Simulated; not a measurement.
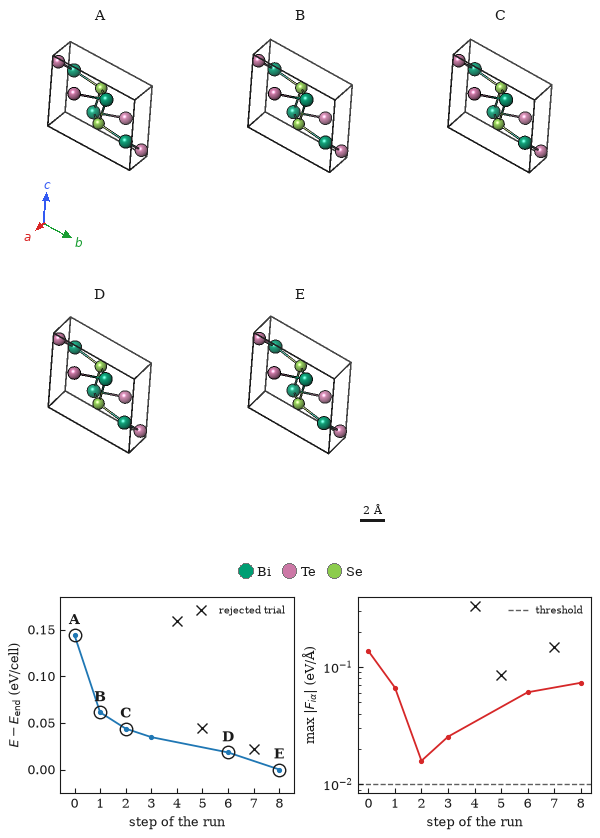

Frames of a relaxation of a crystal of Bi₂Te₂Se (built on the Ba2I2O-72 type type), marked on the history of the run. The picture is a ball-and-stick view of the cell of the calculation, seen slightly off an axis.

All numbers below come from DFT, r2SCAN+rVV10, plane waves, PAW. Set-up: plane-wave cutoff 500 eV; k-point mesh 4 × 4 × 6; occupations fermi dirac; smearing width 0.03 eV; no spin polarisation; cell and atoms relaxed; force threshold 0.01 eV/Å; at most 120 steps.

Q: What happens along the run?

A: The run was cut off at its time limit before the relaxation converged, so the last structure is only a point on the way. After 5 accepted moves (8 points after the start) the energy has fallen by 0.144 eV per cell of the calculation. Largest force component: 0.14 eV/Å at the start, 0.073 eV/Å at the end. Pressure: 1.10 GPa at the start and −0.02 GPa at the end. The line search rejected the trial steps at points 4, 5, 7 of the run, counted from 0. The largest moves relative to the cell, 0.10 Å, are those of Bi atoms. Largest moves by element: Bi 0.10 Å, Se 0.05 Å, Te 0.02 Å. The volume changes by +3.4 %, with a = b 7.956 → 7.916 Å (−0.5 %), c 6.193 → 6.587 Å (+6.4 %), α 112.9° → 114.4°, β 112.9° → 114.4°, γ 97.5° → 95.3°. Some distances before and after: Bi–Te 3.285 → 3.553 Å, Bi–Te 3.277 → 3.438 Å, Bi–Te 3.244 → 3.159 Å, Bi–Te 3.251 → 3.299 Å. Bond angles that change, for instance: Se–Bi–Se 63.4° → 69.1°, Bi–Se–Bi 116.6° → 110.9°, Te–Bi–Se 140.8° → 145.1°. The space group stays C2/c (No. 15). Cost: 7.6 min on 4 threads of Arm Neoverse V1, with other jobs on the host, peak memory 2.7 GiB. From step 0 to 1: Bi atoms move most (0.04 Å), volume +3.4 %, energy −82.8 meV per cell of the calculation. From step 1 to 2: Bi atoms move most (0.02 Å), volume −0.9 %, energy −17.5 meV per cell of the calculation. From step 2 to 6: Bi atoms move most (0.03 Å), volume +0.4 %, energy −25.5 meV per cell of the calculation. From step 6 to 8: Bi atoms move most (0.04 Å), volume +0.4 %, energy −18.3 meV per cell of the calculation.

```tsv
step	E − E(0), meV/atom	largest force component, eV/Å	pressure, GPa	volume, Å³/atom	note
0	0.00	0.1370	1.10	31.384	
1	-8.28	0.0669	-0.60	32.454	
2	-10.02	0.0159	0.01	32.177	
3	-10.94	0.0255	0.17	32.158	
4	1.56	0.3340	1.04	32.332	rejected
5	-9.96	0.0849	-1.06	33.038	rejected
6	-12.58	0.0610	0.06	32.309	
7	-12.23	0.1487	-0.01	32.606	rejected
8	-14.41	0.0735	-0.02	32.447
```
